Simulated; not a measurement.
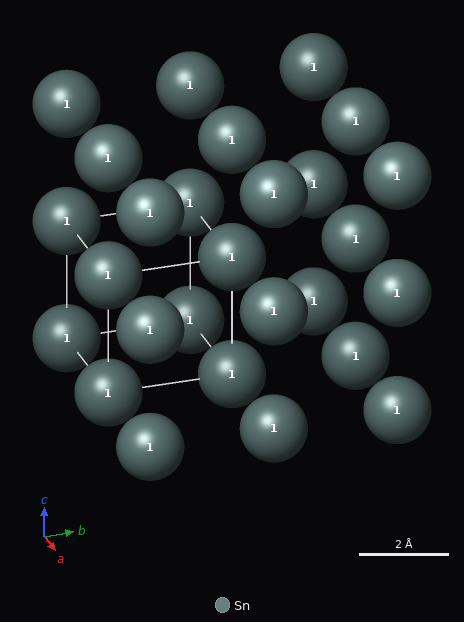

**Figure 1.** The starting structure (spheres-only view of the cell of the calculation, repeated 2 × 2 × 2, seen at an oblique angle; atoms are numbered from 1 in the order of the input). An atom can appear more than once, as a periodic image.

**Sn: geometry relaxation**

- system: Sn (Pm-3m, 1 atom in the cell)
- method: DFT, PBE, plane waves, PAW, PAW set soft_1, no spin polarisation

The structure was built on a prototype by a generator; it need not be a known phase. Figures and captions count atoms from 1; the log counts them from 0 in places.

### The program's output
```
Engine: dft, aarch64-unknown-linux-gnu
Pseudopotentials: kind: paw
Pseudopotential: Sn, paw, valence charge 14, recommended cutoff 420 eV (normal), [file]
Functional definition: PBE
  parameter kappa = 0.804
  parameter beta = 0.06672455060314922
  exchange = pbe_x(kappa = kappa, mu = beta*pi^2/3)
  correlation = pbe_c(beta = beta)
Crystal: 1 atoms, lattice volume = 25.236 Å³
Basis set: ecut = 420 eV, 485 PW (Γ), exchange–correlation on 40×40×40 points (8 copies of the dense FFT grid, shifted against one another)
Bands: 11, of which v1, the nominal top of the filled ones, is band 7 counted from 1 (6 counted from 0)
Symmetry: 48 space group operations
Space group: Pm-3m (ITA 221), of the structure as read, at distance tolerance 2.9e-5 Å
k-points: 120 of 2744
Non-local potential: Sn, projectors of the file, l = 0: 2, l = 1: 2, l = 2: 2, l = 3: 1
PAW form: soft (Blöchl's): semilocal exchange-correlation on the pseudo side does not see the compensation charge
PAW one-centre angular grid: Sn, 590 points (default); XC on 64 Gauss nodes
Initial density: superposition of atomic densities (chi_scale 0.1, normalization cell)
Initial wavefunctions: pseudopotential atomic-orbital guess
Functional: x = pbe(κ = 0.804, μ = 0.2195149727645171), c = pbe(β = 0.06672455060314922)
SCF iter   1: F=—  HF=-6024.102953 eV  |F-HF|=—  |Δ(HF+E_count)|=         —  Δρ=1.56e-2  dr2=4.80e-2  ethr=3.10e-3  ⟨swp⟩=6.1  Hψ=9194  notcnv=0
SCF iter   2: F=—  HF=-6024.105234 eV  |F-HF|=—  |Δ(HF+E_count)|=   2.28e-3  Δρ=6.45e-3  dr2=7.05e-3  ethr=3.43e-4  ⟨swp⟩=2.1  Hψ=3500  notcnv=0  defer=18
SCF iter   3: F=—  HF=-6024.103160 eV  |F-HF|=—  |Δ(HF+E_count)|=   2.07e-3  Δρ=2.19e-3  dr2=9.38e-4  ethr=5.03e-5  ⟨swp⟩=2.7  Hψ=2769  notcnv=0  defer=18
SCF iter   4: F=—  HF=-6024.102750 eV  |F-HF|=—  |Δ(HF+E_count)|=   4.10e-4  Δρ=6.21e-4  dr2=8.65e-5  ethr=6.70e-6  ⟨swp⟩=2.0  Hψ=1969  notcnv=0  defer=18
SCF iter   5: F=—  HF=-6024.102704 eV  |F-HF|=—  |Δ(HF+E_count)|=   4.65e-5  Δρ=1.05e-4  dr2=2.38e-6  ethr=6.18e-7  ⟨swp⟩=2.1  Hψ=2022  notcnv=0  defer=18
SCF iter   6: F=-6024.102703 eV  HF=-6024.102703 eV  |F-HF|=1.54e-8  |Δ(HF+E_count)|=   7.60e-7  Δρ=9.62e-6  dr2=1.77e-8  ethr=7.14e-10  ⟨swp⟩=7.0  Hψ=7753  notcnv=0
SCF 1 converged in 6 iterations: F = -6024.102703 eV  dr2 = 1.77e-8
  greatest PAW one-centre occupation: 0.991 electrons in one spin orbital (limit 2), on the Sn atom at site 0 (counted from 0), in its partial waves of l = 2
relax step   1: F+E_penalty+E_count = -6024.10270296 eV  Δ(F+E_penalty+E_count) = +0.000e0 eV  max|allowed force component| = 0.000e0 eV/Å  Δτ_max = 0.0000 Å  P = +10.338 GPa  Ω = 25.236 Å³  (6 SCF iters, dr2 threshold 1.00e-7 eV, accepted)
Crystal: 1 atoms, lattice volume = 29.109 Å³
Basis set: ecut = 420 eV, 587 PW (Γ), exchange–correlation on 40×40×40 points (8 copies of the dense FFT grid, shifted against one another)
Initial density: handed on by an earlier stage of this run
Initial wavefunctions: those handed on with the density
iter 1 solved again at ethr=1.66e-5 eV; its pass at ethr=3.10e-3 eV (dr2=2.33e-3 eV) is discarded
SCF iter   1: F=—  HF=-6024.216937 eV  |F-HF|=—  |Δ(HF+E_count)|=         —  Δρ=3.06e-3  dr2=2.39e-3  ethr=1.66e-5  ⟨swp⟩=2.1  Hψ=13630  notcnv=0
SCF iter   2: F=—  HF=-6024.218163 eV  |F-HF|=—  |Δ(HF+E_count)|=   1.23e-3  Δρ=1.09e-3  dr2=2.71e-4  ethr=1.66e-5  ⟨swp⟩=2.0  Hψ=2551  notcnv=0
SCF iter   3: F=—  HF=-6024.218223 eV  |F-HF|=—  |Δ(HF+E_count)|=   6.01e-5  Δρ=5.63e-4  dr2=6.86e-5  ethr=1.94e-6  ⟨swp⟩=2.0  Hψ=2258  notcnv=0
SCF iter   4: F=—  HF=-6024.218149 eV  |F-HF|=—  |Δ(HF+E_count)|=   7.42e-5  Δρ=5.57e-5  dr2=9.48e-7  ethr=4.90e-7  ⟨swp⟩=2.0  Hψ=2150  notcnv=0
SCF iter   5: F=-6024.218149 eV  HF=-6024.218149 eV  |F-HF|=4.81e-9  |Δ(HF+E_count)|=   3.29e-7  Δρ=6.21e-6  dr2=1.25e-8  ethr=7.14e-10  ⟨swp⟩=8.9  Hψ=7313  notcnv=0
SCF 2 converged in 5 iterations: F = -6024.218149 eV  dr2 = 1.25e-8
relax step   2: F+E_penalty+E_count = -6024.21814935 eV  Δ(F+E_penalty+E_count) = -1.154e-1 eV  max|allowed force component| = 0.000e0 eV/Å  Δτ_max = 0.0000 Å  P = +0.520 GPa  Ω = 29.109 Å³  energy of the carried Pulay correction = -2.480e-4 eV  (5 SCF iters, dr2 threshold 1.00e-7 eV, accepted)
Crystal: 1 atoms, lattice volume = 29.347 Å³
iter 1 solved again at ethr=3.96e-8 eV; its pass at ethr=3.10e-3 eV (dr2=5.55e-6 eV) is discarded
SCF iter   1: F=—  HF=-6024.218645 eV  |F-HF|=—  |Δ(HF+E_count)|=         —  Δρ=1.54e-4  dr2=6.08e-6  ethr=3.96e-8  ⟨swp⟩=3.1  Hψ=12587  notcnv=0
SCF iter   2: F=—  HF=-6024.218616 eV  |F-HF|=—  |Δ(HF+E_count)|=   2.91e-5  Δρ=5.29e-5  dr2=6.84e-7  ethr=3.96e-8  ⟨swp⟩=2.1  Hψ=2116  notcnv=0
SCF iter   3: F=—  HF=-6024.218616 eV  |F-HF|=—  |Δ(HF+E_count)|=   1.19e-7  Δρ=2.88e-5  dr2=1.80e-7  ethr=7.14e-10  ⟨swp⟩=8.9  Hψ=7318  notcnv=0
SCF iter   4: F=-6024.218616 eV  HF=-6024.218616 eV  |F-HF|=3.66e-10  |Δ(HF+E_count)|=   1.13e-7  Δρ=2.75e-6  dr2=2.22e-9  ethr=7.14e-10  ⟨swp⟩=8.3  Hψ=7088  notcnv=0
SCF 3 converged in 4 iterations: F = -6024.218616 eV  dr2 = 2.22e-9
relax step   3: F+E_penalty+E_count = -6024.21861590 eV  Δ(F+E_penalty+E_count) = -4.666e-4 eV  max|allowed force component| = 0.000e0 eV/Å  Δτ_max = 0.0000 Å  P = +0.129 GPa  Ω = 29.347 Å³  energy of the carried Pulay correction = -2.621e-4 eV  (4 SCF iters, dr2 threshold 1.00e-7 eV, accepted)
Crystal: 1 atoms, lattice volume = 29.429 Å³
iter 1 solved again at ethr=4.83e-9 eV; its pass at ethr=3.10e-3 eV (dr2=6.76e-7 eV) is discarded
SCF iter   1: F=—  HF=-6024.218675 eV  |F-HF|=—  |Δ(HF+E_count)|=         —  Δρ=5.20e-5  dr2=7.03e-7  ethr=4.83e-9  ⟨swp⟩=3.2  Hψ=12460  notcnv=0
SCF iter   2: F=—  HF=-6024.218644 eV  |F-HF|=—  |Δ(HF+E_count)|=   3.14e-5  Δρ=1.81e-5  dr2=7.82e-8  ethr=4.83e-9  ⟨swp⟩=2.1  Hψ=2112  notcnv=0
SCF iter   3: F=-6024.218644 eV  HF=-6024.218644 eV  |F-HF|=2.36e-8  |Δ(HF+E_count)|=   1.59e-8  Δρ=9.53e-6  dr2=1.99e-8  ethr=2.98e-10  ⟨swp⟩=8.3  Hψ=7142  notcnv=0
SCF 4 converged in 3 iterations: F = -6024.218644 eV  dr2 = 1.99e-8
relax step   4: F+E_penalty+E_count = -6024.21864372 eV  Δ(F+E_penalty+E_count) = -2.782e-5 eV  max|allowed force component| = 0.000e0 eV/Å  Δτ_max = 0.0000 Å  P = -0.001 GPa  Ω = 29.429 Å³  energy of the carried Pulay correction = -2.669e-4 eV  (3 SCF iters, dr2 threshold 4.17e-8 eV, accepted)
Basis set: ecut = 420 eV, 587 PW (Γ), exchange–correlation on 48×48×48 points (8 copies of the dense FFT grid, shifted against one another)
Initial wavefunctions: pseudopotential atomic-orbital guess (no wavefunctions were taken with the density)
iter 1 solved again at ethr=3.21e-8 eV; its pass at ethr=3.10e-3 eV (dr2=4.50e-6 eV) is discarded
SCF iter   1: F=—  HF=-6024.218847 eV  |F-HF|=—  |Δ(HF+E_count)|=         —  Δρ=1.85e-4  dr2=5.36e-7  ethr=3.21e-8  ⟨swp⟩=4.2  Hψ=13669  notcnv=0
SCF iter   2: F=—  HF=-6024.218931 eV  |F-HF|=—  |Δ(HF+E_count)|=   8.42e-5  Δρ=3.15e-5  dr2=1.94e-7  ethr=3.83e-9  ⟨swp⟩=2.0  Hψ=2157  notcnv=0
SCF iter   3: F=—  HF=-6024.218931 eV  |F-HF|=—  |Δ(HF+E_count)|=   1.85e-7  Δρ=8.51e-6  dr2=1.29e-8  ethr=1.39e-9  ⟨swp⟩=2.0  Hψ=2157  notcnv=0
SCF iter   4: F=—  HF=-6024.218931 eV  |F-HF|=—  |Δ(HF+E_count)|=   4.03e-8  Δρ=1.38e-6  dr2=3.91e-10  ethr=9.22e-11  ⟨swp⟩=2.0  Hψ=2158  notcnv=0
SCF iter   5: F=-6024.218931 eV  HF=-6024.218931 eV  |F-HF|=5.46e-12  |Δ(HF+E_count)|=   1.27e-9  Δρ=1.27e-7  dr2=4.22e-12  ethr=1.00e-12  ⟨swp⟩=4.6  Hψ=5987  notcnv=0
SCF 5 converged in 5 iterations: F = -6024.218931 eV  dr2 = 4.22e-12
relax step   5: F+E_penalty+E_count = -6024.21893128 eV  Δ(F+E_penalty+E_count) = -2.876e-4 eV  max|allowed force component| = 0.000e0 eV/Å  Δτ_max = 0.0000 Å  P = +0.000 GPa  Ω = 29.429 Å³  stress off target by 1.89e-4 GPa  SCF on the basis re-selected at this cell (its energy is not comparable with the rows above)  (5 SCF iters)
```

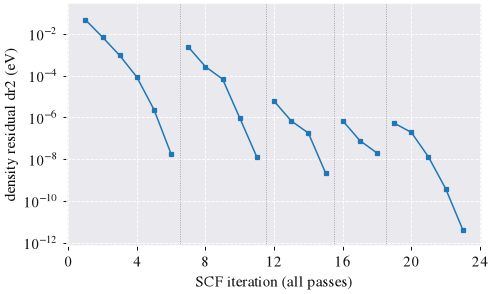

**Figure 2.** Convergence of the self-consistent field: density residual dr2 against the SCF iteration. The dotted lines part the SCF passes of the relaxation: geometry steps, rejected trials and re-solves on a re-selected basis. The 5 passes take 3 to 6 iterations each, 23 in all.

```
basis re-selected at this cell: Δ(F+E_penalty+E_count) = -2.876e-4 eV, ΔP = +0.001 GPa vs the last step (what re-selecting the basis moved, of the pressure what is left beyond the Pulay correction that the steps carried, after the strain that the cell walked since its last selection, with what the two solves' SCF thresholds leave and, on support functions, any second-order correction that the steps lacked; it is no measure of the basis error at this ecutwfc). The dense FFT grid was sized anew with the basis: this SCF ran on 24×24×24 points, the steps before it on 20×20×20, so part of this shift can come from that change (see relax.cell in the input reference). This SCF's stress stands 1.89e-4 GPa from its target on what of the cell is left free (relax.cell.stress_tol is 5.00e-2 GPa) and its largest allowed force component is 0.00e0 eV/Å (relax.f_tol is 5.00e-3 eV/Å): within both
SCF converged after 5 iterations
Free energy (F): -6024.218931 eV
Harris-Foulkes:  -6024.218931 eV  (|F-HF|=5.46e-12)
Internal energy: -6024.217259 eV  (E = F + TS)
E sigma→0 (E₀):  -6024.218095 eV
Entropy (-TS):   -0.001672 eV (-1.672 meV/atom)
Fermi energy:    9.472702 eV
--- Per-component energies (eV) ---
  E_band       = -97.058746
  E_kinetic    = 166.984475
  E_local      = -1083.130001  (includes V_loc(G=0)·N_el)
  E_nonlocal   = 144.820814
  E_hartree    = 538.581936
  E_xc         = -125.431571
  E_vxc        = -79.661641  (∫ρ·V_xc dr)
  E_paw        = -4369.195066  (= ΣΔE_a)
  E_vpaw       = -323.236645  (= ΣTr[D̂ρ^β])
  E_aug_tail   = 0.000291  (compensation charges beyond the density's cutoff)
  E_ewald      = -1296.848137
  E_smearing   = -0.001672  (= −TS)
  E_closure    = 0.000000  (closes the sum)
  Σ components = -6024.218931   (vs F -6024.218931, Δ=0.00e0)
--- Forces (eV/Å), atoms counted from 1 ---
  atom   1  Sn    -0.00000000    -0.00000000    -0.00000000
  max |Σ_I F_I| component: 4.11e-33 eV/Å
--- Stress (GPa, compression-positive) ---
        0.000189       0.000000      -0.000000
        0.000000       0.000189      -0.000000
       -0.000000      -0.000000       0.000189
  P = ⅓ Tr σ = 0.0002 GPa (0.002 kbar)
--- Band table (eV; the first three rows and the last of 120) ---
  k-point 0: bands = ["-12.0269", "-12.0269", "-11.6656", "-11.6656", "-11.6656", "-1.0554", "14.8086", "14.8086", "14.8086", "18.1069", "18.1069"]
  k-point 1: bands = ["-12.0261", "-12.0126", "-11.6703", "-11.6703", "-11.6652", "-0.9754", "13.7415", "14.8938", "14.8938", "18.1676", "18.7200"]
  k-point 2: bands = ["-12.0236", "-11.9725", "-11.6835", "-11.6835", "-11.6642", "-0.7357", "11.9089", "15.1443", "15.1443", "18.3502", "19.0978"]
  k-point 119: bands = ["-11.8700", "-11.8700", "-11.8700", "-11.5408", "-11.5408", "8.6096", "9.7218", "9.7218", "9.7218", "15.3918", "15.3918"]
--- Relaxed structure (4 steps of the walk, 4 accepted, 1 SCFs on fresh bases) ---
  F+E_penalty+E_count = -6024.21893128 eV   max|allowed force component| = 0.000e0 eV/Å   (the final SCF, on the basis selected at the relaxed cell)
  cell:  # Å, volume = 29.4294 Å³
    - [3.0874051572873396, -1.4925957069001078e-33, 1.548768663611402e-33]
    - [5.617295671129438e-34, 3.0874051572873396, 0.0]
    - [1.548768663611402e-33, 0.0, 3.0874051572873396]
  atoms:
    - { symbol: Sn, position: [0.0, 0.0, 0.0] }
```

### File v_z.tsv
```
# z_ang	v_es[eV]	v_tot[eV]
# format = dft-planar-average/11
# xc	pbe
# density_cutoff_ev	1680
# datasets	Sn=:simpson_from_first_knot:soft
# lattice	3.087405157	-0.000000000	0.000000000
# lattice	0.000000000	3.087405157	0.000000000
# lattice	0.000000000	0.000000000	3.087405157
# sites	1
# site	50	0.000000000	0.000000000	0.000000000
0.000000	2.422458e0	-1.010597e1
0.128642	2.254144e0	-1.016813e1
0.257284	1.890369e0	-1.020969e1
0.385926	1.693413e0	-9.872066e0
0.514568	2.083990e0	-8.772765e0
0.643209	3.342787e0	-6.720963e0
0.771851	5.384030e0	-3.922271e0
0.900493	7.663170e0	-9.773863e-1
1.029135	9.480924e0	1.417966e0
1.157777	1.061633e1	3.003526e0
1.286419	1.131986e1	3.984114e0
1.415061	1.172505e1	4.506012e0
1.543703	1.185641e1	4.660665e0
1.672344	1.172505e1	4.506012e0
1.800986	1.131986e1	3.984114e0
1.929628	1.061633e1	3.003526e0
2.058270	9.480924e0	1.417966e0
2.186912	7.663170e0	-9.773863e-1
2.315554	5.384030e0	-3.922271e0
2.444196	3.342787e0	-6.720963e0
2.572838	2.083990e0	-8.772765e0
2.701480	1.693413e0	-9.872066e0
2.830121	1.890369e0	-1.020969e1
2.958763	2.254144e0	-1.016813e1
```

### Trajectory as extended XYZ (Å, eV, eV/Å), 5 frames, from step=1 to step=5
```
1
Lattice="2.9332 0.0000 0.0000 0.0000 2.9332 0.0000 0.0000 0.0000 2.9332" Properties=species:S:1:pos:R:3:forces:R:3 step=1 energy=-6024.10270 pressure_GPa=10.34
Sn    0.0000    0.0000    0.0000    0.0000   0.0000   0.0000
1
Lattice="3.0762 0.0000 0.0000 0.0000 3.0762 0.0000 0.0000 0.0000 3.0762" Properties=species:S:1:pos:R:3:forces:R:3 step=2 energy=-6024.21815 pressure_GPa=0.52
Sn    0.0000    0.0000    0.0000    0.0000   0.0000   0.0000
1
Lattice="3.0845 0.0000 0.0000 0.0000 3.0845 0.0000 0.0000 0.0000 3.0845" Properties=species:S:1:pos:R:3:forces:R:3 step=3 energy=-6024.21862 pressure_GPa=0.13
Sn    0.0000    0.0000    0.0000    0.0000   0.0000   0.0000
1
Lattice="3.0874 0.0000 0.0000 0.0000 3.0874 0.0000 0.0000 0.0000 3.0874" Properties=species:S:1:pos:R:3:forces:R:3 step=4 energy=-6024.21864 pressure_GPa=-0.00
Sn    0.0000    0.0000    0.0000    0.0000   0.0000   0.0000
1
Lattice="3.0874 0.0000 0.0000 0.0000 3.0874 0.0000 0.0000 0.0000 3.0874" Properties=species:S:1:pos:R:3:forces:R:3 step=5 energy=-6024.21893 pressure_GPa=0.00
Sn    0.0000    0.0000    0.0000    0.0000   0.0000   0.0000
```

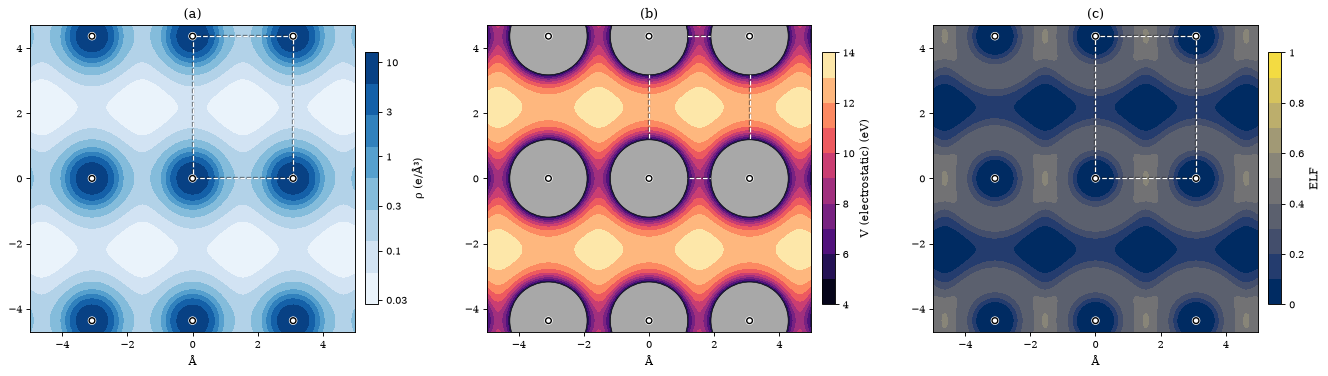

**Figure 3.** (a) valence charge density (pseudo); (b) electrostatic potential energy of an electron; (c) ELF on the (011) plane of the conventional cell. Circles mark the nuclei in the plane (Sn). Grey discs, where drawn, cover atomic cores. The section cuts through Sn sites. Away from the nuclei the density in this plane falls to 0.03 e/Å³ at its lowest. Outside the cores the potential energy rises away from the atoms and is highest about 2.7 Å from the nearest atoms; outside the discs it spans about 9 eV, and its zero is arbitrary. The plotted fields are those of the smooth pseudo-waves, so they aren't physical inside the PAW spheres.

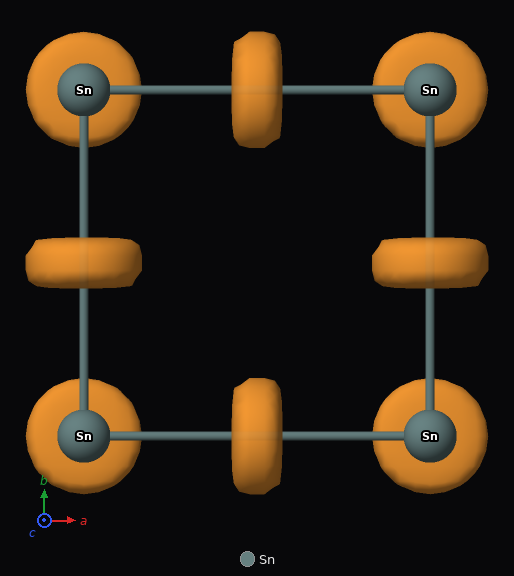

**Figure 4.** Isosurface of the electron localisation function at 0.45 (orange), seen along the c axis. Core shells and regions of very low density are left out. Sticks mark near contacts. The outline is the cell set on symmetry axes. The ELF exceeds this value in three regions between bonded Sn–Sn atoms (shared pairs), counted in one cell of 1 atoms. 

This output came from the following input.

### Input
```yaml
crystal:
  lattice:
    - [2.933171424, 0.0, 0.0]
    - [0.0, 2.933171424, 0.0]
    - [0.0, 0.0, 2.933171424]
  atoms:
    - { symbol: Sn, position: [0.0, 0.0, 0.0] }
kpoints:
  mp_grid: { grid: [14, 14, 14] }
scf:
  occupations: { method: fermi_dirac, width: 0.03 }
  mixing: { preconditioner: ldos }
hamiltonian:
  xc: pbe
  pseudopotentials: { kind: paw, paw: { folder: soft_1 } }
output:
  forces: true
  stress: true
  write_density: true
  write_potential: true
  elf: true
  volumetric_format: npy
relax:
  f_tol: 0.005
  max_steps: 80
  cell: {}
```

Launched with:
```bash
dft run input.yaml --threads 1 --pin off --max-ram 2048MiB --backend cpu --events-out ev --progress --plain --runs-dir out
```

### Results in brief

| quantity | value |
| --- | --- |
| outcome | converged |
| space group (tolerance 0.01 Å) | Pm-3m (221) |
| electrons treated | 14 |
| free energy | −6024.2189 eV |
| Fermi energy | 9.473 eV |
| pressure | 0.00 GPa |
| final volume | 29.43 Å³ |
| largest force (length of the vector) at the end | under 0.001 eV/Å |
| final cell | a = 3.087 Å, b = 3.087 Å, c = 3.087 Å, α = 90.00°, β = 90.00°, γ = 90.00° |
| hardware | 1 thread of Arm Neoverse V1, 24 GiB of memory available, shared host |
| wall time | 10 s |
| peak memory | 0.31 GiB |

### Remarks

Settings noted for this run: scf.mixing.preconditioner = "ldos".
